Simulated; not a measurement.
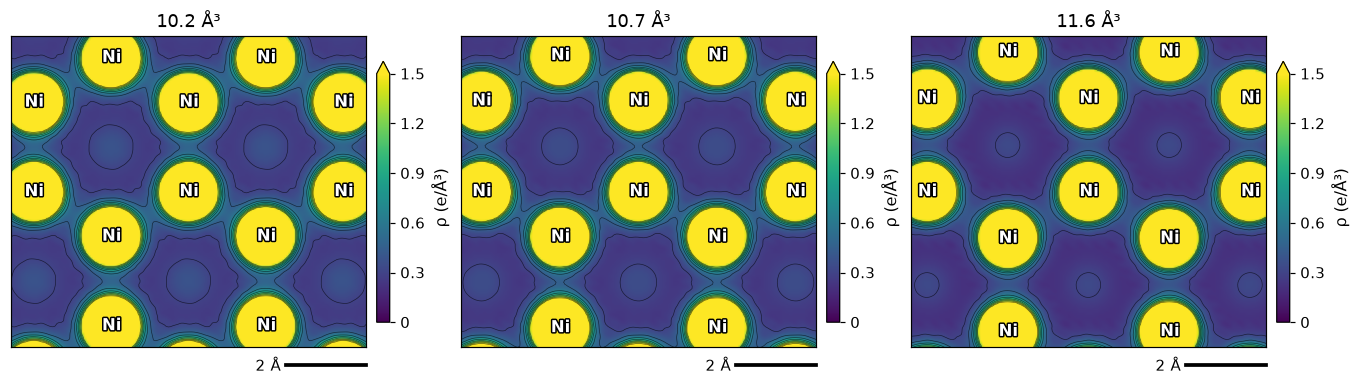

Ni. The valence electron density of cells scaled evenly to different volumes (given per atom above each panel), on the (001) plane of each (indices in the axes of the cell below), at one length scale and on one colour scale.

A generated structure, not necessarily the stable one; computed without spin polarisation.

Theory: DFT, BLYP, plane waves (420 eV) with PAW, scalar-relativistic.

Core electrons are frozen (PAW), and the valence fields are smoothed inside the atomic spheres.

The largest cell:

```
CELL_PARAMETERS angstrom
4.11492 0.00000 0.00000
-2.05746 3.56362 0.00000
0.00000 0.00000 2.47559
ATOMIC_POSITIONS crystal
Ni 0.00000 0.00000 0.00000
Ni 0.33333 0.66667 0.50000
Ni 0.66667 0.33333 0.50000
```

| volume (Å³/atom) | Ni–Ni contact in the plane (Å) | ρ at its midpoint (e/Å³) | 
| --- | --- | --- |
| 10.24 | 2.247 | 0.491 | 
| 10.70 | 2.281 | 0.458 | 
| 11.17 | 2.313 | ? | 
| 11.64 | 2.345 | 0.402 | 
| 12.10 | 2.376 | 0.379 | 

### What values belong in the row with question marks?

Over the known rows ln ρ falls by 2.01 per Å of Ni–Ni distance (a least-squares line), which gives 0.430 e/Å³ at 2.313 Å; the calculation gives 0.426 e/Å³.

Run times: 5 timed runs behind this (inputs of 3 atoms) took 2.6 to 3.6 s of wall time each (median 2.9 s), on 2 threads (processor not recorded). The program was a development build.
